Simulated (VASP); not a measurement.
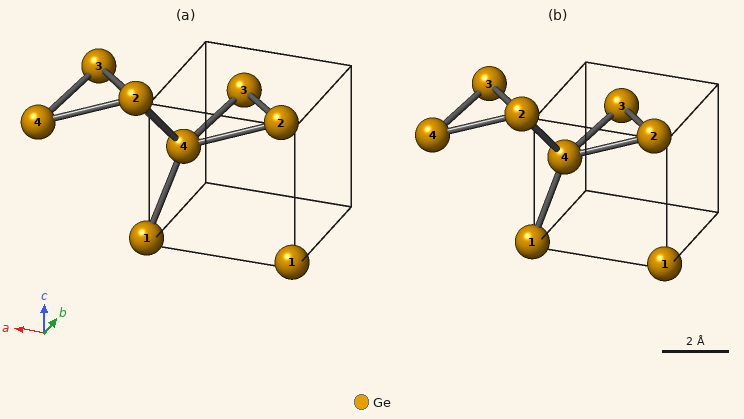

The structure of solid Ge (a generated structure, set up in P2_13) before (left) and after (right) a relaxation, at one scale.

The picture is a ball-and-stick view of the cell of the calculation, repeated 2 × 1 × 1 with one cell outlined, seen from a free direction.

The run lets cell and atoms move.

These are results of Kohn-Sham DFT of a periodic cell, PBE, VASP PAW PBE potentials, recommended (VASP), not measurements.

Input
```
PREC = Accurate ; ENCUT = 600
EDIFF = 1E-6 ; ISMEAR = 0
SIGMA = 0.1 ; LREAL = F
LASPH = T ; NELM = 100
ALGO = Fast ; ISIF = 3
LWAVE = F ; LCHARG = F
GGA = PE ; IBRION = 2
NSW = 90 ; EDIFFG = -0.04
```

Command:
```bash
cat potpaw_PBE.64/Ge_d/POTCAR > POTCAR
mpirun -np 1 vasp_std > vasp.out
```

> What changed between the two?

The largest moves relative to the cell, 0.034 Å, are those of Ge1, Ge2, Ge3 and Ge4. Ge1 goes along [−1 −1 −1]. The volume changes by −24.8 %, with a = b = c 4.735 → 4.307 Å (−9.0 %). Some distances before and after: Ge1–Ge2 3.566 → 3.212 Å, Ge1–Ge2 (another image) 3.167 → 2.903 Å. The space group stays P2_13 (No. 198). Over 6 geometry steps the energy falls by 1.028 eV per cell of the calculation. Largest force component: 0.17 eV/Å at the start, 0.015 eV/Å at the end. The pressure goes from −9.98 to −0.11 GPa. The volume changes by over a tenth within one run on a fixed set of plane waves, so the end point should be relaxed again from the new cell.

The PBE cell relaxation behind this (4 atoms in its input) needed 2.8 min of wall time on one MPI rank of Intel Xeon Platinum 8488C (Sapphire Rapids). The host was shared with other jobs.
